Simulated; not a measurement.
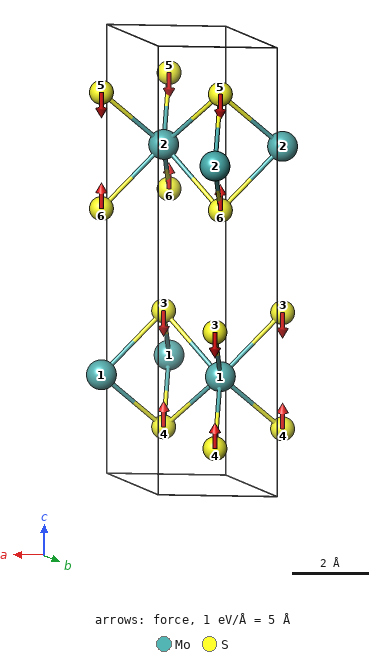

Starting geometry of crystalline MoS2 (built on the 2H (MoS2) bulk type) with the computed forces as red arrows. The picture is a ball-and-stick view of the cell of the calculation, seen from a free direction.

Method: DFT, r2SCAN+rVV10, plane waves, PAW.

Input file:
```yaml
crystal:
  lattice:
    - [3.1491490823, 0.0, 0.0]
    - [-1.5745745412, 2.7272431056, 0.0]
    - [0.0, 0.0, 12.0886640261]
  atoms:
    - { symbol: Mo, position: [0.3333333333, 0.6666666667, 0.25] }
    - { symbol: Mo, position: [0.6666666667, 0.3333333333, 0.75] }
    - { symbol: S, position: [0.6666666667, 0.3333333333, 0.3795281458] }
    - { symbol: S, position: [0.6666666667, 0.3333333333, 0.1204718542] }
    - { symbol: S, position: [0.3333333333, 0.6666666667, 0.8795281458] }
    - { symbol: S, position: [0.3333333333, 0.6666666667, 0.6204718542] }
kpoints:
  mp_grid: { grid: [12, 12, 2] }
hamiltonian:
  xc: r2scan
  dispersion: rvv10
scf:
  occupations: { method: fermi_dirac, width: 0.02 }
relax:
  f_tol: 0.005
  cell: {}
```

Launched with:
```bash
dft run input.yaml --threads 2 --pin off --max-ram 20275MiB --backend cpu --events-out ev --progress --plain --runs-dir out
```

**Is this structure relaxed? If not, where do the atoms go?**

It isn't relaxed: the largest force vector, on S atoms, is 0.14 eV/Å. The atoms end up moving mostly along the starting forces (cosine between the two patterns 1.00). After 4 accepted moves (6 points after the start) the energy has fallen by 5.4 meV per atom. The largest force component goes from 0.14 to under 0.0001 eV/Å. Pressure: 1.83 GPa at the start and 0.00 GPa at the end. The line search rejected the trial step at point 1 of the run, counted from 0. The SCF was repeated once at an unchanged geometry on a basis and grid sized afresh for the cell, which shifted the energy by 0.2 meV per atom at most. The largest moves relative to the cell, 0.055 Å, are those of S3, S4, S5 and S6. S5 goes along −c. Mo stays in place. The drawn cell changes as follows: a = b 3.149 → 3.173 Å (+0.8 %), c 12.089 → 12.436 Å (+2.9 %); the volume changes by +4.4 %. The space group stays P6_3/mmc (No. 194).

Timing: the r2SCAN+rVV10 relaxation behind this (6 atoms in its input) took 53 s (wall time) on 2 threads of AMD EPYC 7R13 (Zen 3), with a peak memory of 1 GiB. The host was shared with other jobs. The program was a development build.
